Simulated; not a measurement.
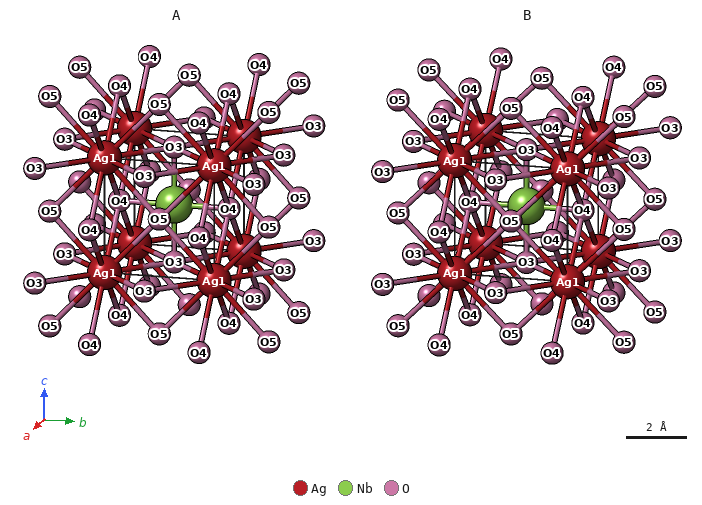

Two geometries of crystalline NbAgO3 (built on the cubic perovskite type) at its r2SCAN-relaxed geometry: one is the relaxed structure, the other was perturbed away from it. Style: ball-and-stick. Shown: the cell of the calculation, slightly off an axis.

Computed with DFT, r2SCAN, plane waves, PAW. Set-up: plane-wave cutoff 500 eV; k-point mesh 6 × 6 × 6; occupations fixed; no spin polarisation.

**Which one is perturbed?**

Structure A is the perturbed one. The cell is strained by +1.7 % along c and −3.0 % across it (volume −4.3 %). The atoms and the free axis were relaxed with r2SCAN under that strain, and this is a single point on that geometry. Energy change: +36.6 meV per atom. The pressure goes from 0.0 to 11.2 GPa. The principal stresses (compression positive) are 0.0 GPa along c and 16.8 GPa across it. All forces vanish by symmetry. The band gap goes from 1.80 to 1.75 eV. Near-neighbour distances before and after: Ag–O 2.801 → 2.717 to 2.784 Å, Nb–O 1.981 → 1.921 to 2.014 Å. The space group (tolerance 0.01 Å) goes from Pm-3m (No. 221) to P4/mmm (No. 123).

Cost: of two timed runs behind this (r2SCAN single point; inputs of 5 atoms), the shorter took 1.3 s of wall time and the longer 1.9 s, on 2 threads (processor not recorded). Launch command: `dft run input.yaml --threads 2 --pin off --max-ram 2211MiB --backend cpu --events-out ev --progress --plain --runs-dir out`. The program was a development build.
